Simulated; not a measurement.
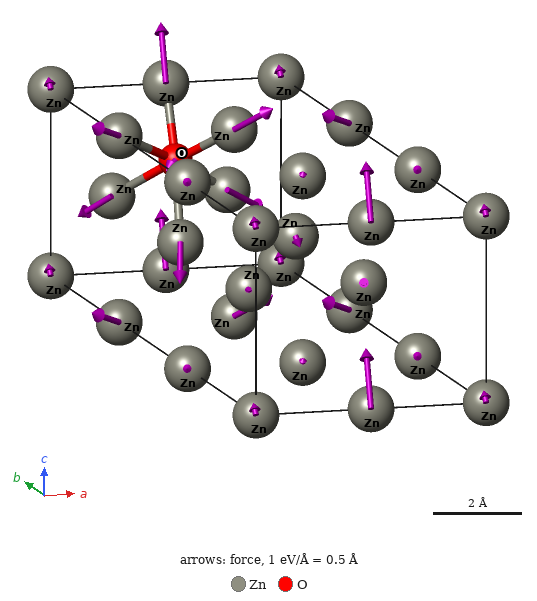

Starting geometry of a defect cell of composition Zn₁₂O with the computed forces as purple arrows. Style: ball-and-stick. Shown: the cell of the calculation, from a free direction.

It is an interstitial O in hcp Zn. The run prepares the start of a later molecular dynamics calculation, from a guessed geometry.

Method: DFT PBE, scalar-relativistic, plane waves, PAW.

The input:
```yaml
accuracy: low
crystal:
  lattice:
    - [5.32, 0.0, 0.0]
    - [-3.99, 6.910883, 0.0]
    - [0.0, 0.0, 4.93696]
  atoms:
    - { symbol: Zn, position: [0.0, 0.0, 0.0] }
    - { symbol: Zn, position: [0.1666667, 0.2222222, 0.5] }
    - { symbol: Zn, position: [0.0, 0.3333333, 0.0] }
    - { symbol: Zn, position: [0.1666667, 0.5555556, 0.5] }
    - { symbol: Zn, position: [0.0, 0.6666667, 0.0] }
    - { symbol: Zn, position: [0.1666667, 0.8888889, 0.5] }
    - { symbol: Zn, position: [0.5, 0.0, 0.0] }
    - { symbol: Zn, position: [0.6666667, 0.2222222, 0.5] }
    - { symbol: Zn, position: [0.5, 0.3333333, 0.0] }
    - { symbol: Zn, position: [0.6666667, 0.5555556, 0.5] }
    - { symbol: Zn, position: [0.5, 0.6666667, 0.0] }
    - { symbol: Zn, position: [0.6666667, 0.8888889, 0.5] }
    - { symbol: O, position: [0.3527111, 0.7876153, 0.7546684] }
basis:
  ecutwfc: 420.0
kpoints:
  mp_grid: { grid: [2, 2, 2] }
hamiltonian:
  xc: pbe
scf:
  occupations: { method: fermi_dirac, width: 0.15 }
  lower_state_search: "off"
relax:
  f_tol: 0.08
  max_steps: 25
  adjacent_minimum: "off"
```

Command:
```bash
dft run input.yaml --threads 1 --pin off --max-ram 3072MiB --backend cpu --events-out ev --progress --plain --runs-dir out
```

> What follows when this structure is relaxed?

It isn't relaxed: the largest force vector, on Zn7, is 3.06 eV/Å. The final displacements follow the starting forces only in part (cosine between the two patterns 0.57). After 7 geometry steps the energy has fallen by 1.403 eV per cell of the calculation. The largest force component goes from 2.4 to 0.075 eV/Å. The atom that moves furthest is Zn4 (0.46 Å roughly along [−1 −1 −3]). Largest moves by element: Zn 0.46 Å, O 0.29 Å. The cell stays as it was. Some distances before and after: Zn4–O13 2.039 → 2.722 Å, Zn11–O13 1.941 → 2.193 Å, Zn12–O13 1.917 → 2.098 Å, Zn7–O13 1.904 → 2.033 Å. Near contacts open: Zn4–O13 (2.04 → 2.72 Å). Bond angles that change, for instance: Zn5–O13–Zn12 175.4° → 156.3°, Zn6–O13–Zn7 96.1° → 115.2°, Zn6–O13–Zn11 174.7° → 158.3°. Cost: 29 s on 1 thread of Intel(R) Xeon(R) Platinum 8488C (Sapphire Rapids), on a shared host, peak memory 0.55 GiB.

Limits of the set-up: the k-point mesh may be coarse for a cell with partly filled bands; the program's low-accuracy preset was used; the periodic images lie only 4.9 Å apart, so the values are limited by the cell's size.
